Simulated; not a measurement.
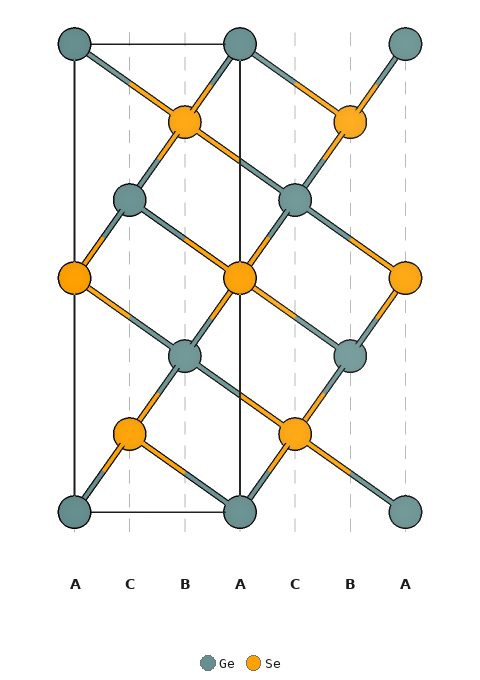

Projection along an edge of the hexagonal mesh, stacking direction [111] upwards. The dashed lines mark the three columns A (0, 0), B (1/3, 2/3) and C (2/3, 1/3). The box is the hexagonal cell of the face-centred cubic lattice. The sequence starts with the first layer at or above the cell's origin.

The compound is GeSe, taken as the input geometry of an electronic-structure calculation (not necessarily at equilibrium); the starting structure was generated, so it need not be a known form of this composition.

List the layers of one repeat.

Answer. Ge(A) – Se(C) – Ge(B) – Se(A) – Ge(C) – Se(B) (six layers in 9.74 Å).

How are the Se layers alone stacked?

Answer. Se layers alone: CAB, the cubic close-packed type.

Which positions between or in the Se layers do the other atoms fill?

Answer. Ge: three octahedral sites (per hexagonal cell).

The HSE06 single point behind this (2 atoms in its input) needed 10 s of wall time on 4 threads of Arm Neoverse N1, with a peak memory of 0.72 GiB. The host was shared with other jobs. The program was a development build.
